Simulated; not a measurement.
Al3GaN4

Input file:

```
crystal:
  lattice:
    - [5.7183327145, -1.5626741316, -0.0291830783]
    - [5.7183327145, 1.5626741316, -0.0291830783]
    - [-2.5346296041, 0.0, 4.7797275683]
  atoms:
    - { symbol: Al, position: [0.000224299, 0.000224299, 0.3341206917] }
    - { symbol: Al, position: [0.2513558501, 0.2513558501, 0.9178269416] }
    - { symbol: "N", position: [0.8116794606, 0.8116794606, 0.1385861937] }
    - { symbol: "N", position: [0.0619429973, 0.0619429973, 0.7278334459] }
    - { symbol: Al, position: [0.5026442902, 0.5026442902, 0.8352273208] }
    - { symbol: Ga, position: [0.7505460491, 0.7505460491, 0.4177584601] }
    - { symbol: "N", position: [0.3148044649, 0.3148044649, 0.6544674794] }
    - { symbol: "N", position: [0.5568025886, 0.5568025886, 0.2241794667] }
kpoints:
  mp_grid: { grid: [8, 8, 6] }
  band_path:
    path:
      - [[0.0, 0.0, 0.0], [-0.2740497408528, 0.2740497408528, -4.119425492085e-19]]
      - [[0.2740497408528, 0.7259502591472, 4.485435236602e-17], [0.5, 0.5, 4.485435236602e-17], [0.0, 0.0, 0.0], [0.5, 0.5, -0.5], [0.250002841061, 0.749997158939, -0.5]]
      - [[-0.250002841061, 0.250002841061, -0.5], [3.083822878158e-19, 3.083822878158e-19, -0.5], [0.0, 0.0, 0.0]]
      - [[4.338510478094e-17, 0.5, -0.5], [0.0, 0.0, 0.0], [4.721806973461e-17, 0.5, 2.242717618301e-17]]
    npoints: 10
hamiltonian:
  xc: pbe
scf:
  occupations: { method: fermi_dirac, width: 0.02 }
  n_extra_bands: 6
output:
  forces: true
  stress: true
  eigenvalues: true
  write_density: true
  write_potential: true
  elf: true
  volumetric_format: npy
```

Launched as:

```sh
dft run input.yaml --threads 4 --pin off --max-ram 6451MiB --backend cpu --events-out ev --progress --plain --runs-dir out
```

Below, planes, directions and counts refer to the conventional cell (a = 11.44 Å, b = 3.13 Å, c = 5.41 Å, α = 90.00°, β = 118.23°, γ = 90.00°).

Space group Cm; started from the ordered alloy on wurtzite lattice prototype, which need not be the ambient phase; computed pressure about 5 GPa in this cell.

All numbers below come from an electronic-structure code, DFT, PBE, plane waves, PAW.

What can the converged valence pseudo-density and electron localisation function tell about the bonding?

Al–N (1.90 Å): ρ is about 0.68 e/Å³ halfway; the ELF peaks at about 0.90 between the atoms, as expected for a polar covalent bond.

Does the calculation make it a metal, or give it a gap?

It is gapped, with a Kohn–Sham gap of 3.5 eV at the computed k-points (the band edges may lie off the mesh, which would make the gap smaller).

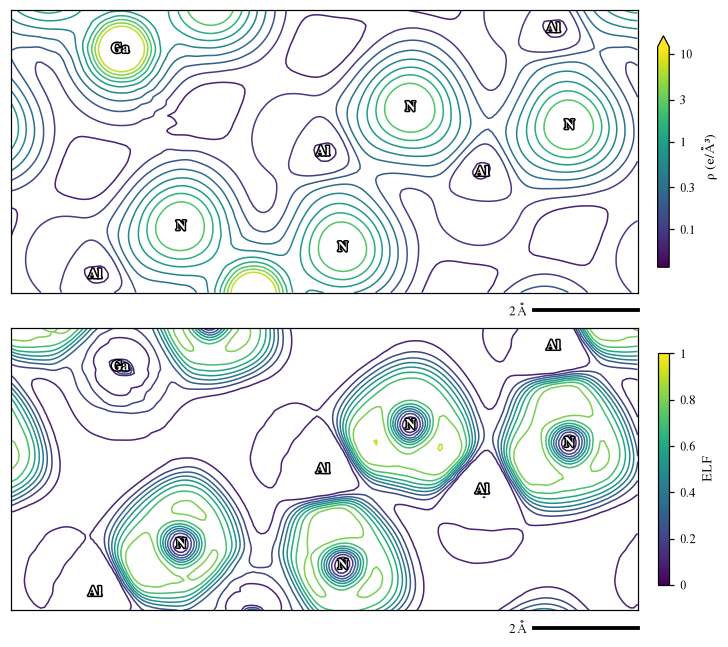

Computed valence pseudo-density and electron localisation function on the (010) plane of the conventional cell, in this order. 

The density is the valence pseudo-density of a PAW calculation; it isn't the true density close to the nuclei.

Cost: the PBE band structure behind this (8 atoms in its input) needed 16 s on 4 threads of AMD EPYC 7R43 (Zen 3), with a peak memory of 0.58 GiB. The host was shared, so the time is rough. The program was a development build.
